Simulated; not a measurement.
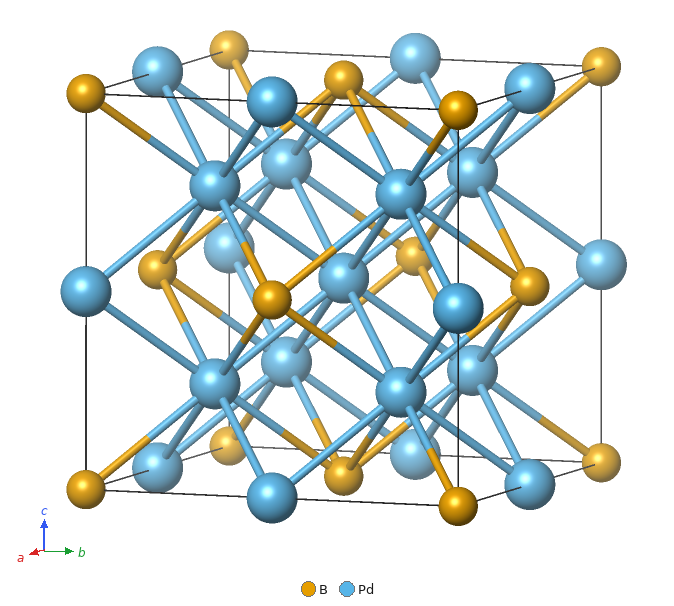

The crystal in a ball-and-stick representation, seen slightly off an axis. One conventional unit cell is framed, with atoms on its boundary repeated. Cell: a = 5.98 Å, b = 5.98 Å, c = 5.98 Å, α = 90.00°, β = 90.00°, γ = 90.00°.

The structure was taken from a structure type filled with these elements by a generator (whether the compound takes this form wasn't checked). Earlier steps of the study may have refined or changed the cell and positions. The program was used for an electronic-structure calculation on it.

Caption:

This is BPd₃. Space group: Fm-3m (No. 225). Lattice: face-centred cubic. The prototype is D0₃ (BiF₃ or Fe₃Al type). Atoms per cell: 16 (4 B, 12 Pd). Counting contacts within bonding distance, the coordination numbers are B 8 and Pd 8. Some metal-metal contacts may not be counted.

Setup: DFT PBE, scalar-relativistic, plane waves, PAW; plane-wave cutoff 420 eV, k-points about 0.13 Å⁻¹ apart, Gaussian smearing of 0.1 eV, no spin polarisation.

Does it come out as a metal, or with a gap?

No gap: in this calculation bands cross the Fermi level.

What does a Bader analysis give?

B +0.03 e; Pd -0.04 to 0.00 e.

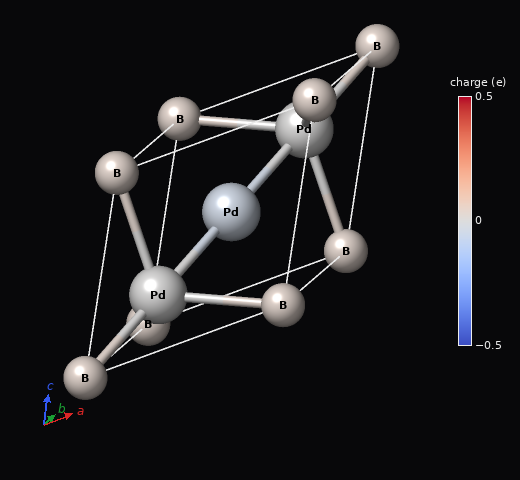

The atoms coloured by those charges. The run's cell of 4 atoms is drawn, so axes and origin can differ from the first picture.

Has the structure come to rest?

Yes. All forces vanish to within 0.01 eV/Å. The pressure is 0.0 GPa, close to zero.

Timing: the PBE single point behind this (4 atoms in its input) needed 2.5 min of wall time on one thread of Intel Xeon at 2.5 GHz (Skylake/Cascade Lake), with a peak memory of 0.49 GiB. Launch command: `dft run input.yaml --threads 1 --pin off --max-ram 2560MiB --backend cpu --events-out ev --progress --plain --runs-dir out`. The host was shared, and the program was a development build.
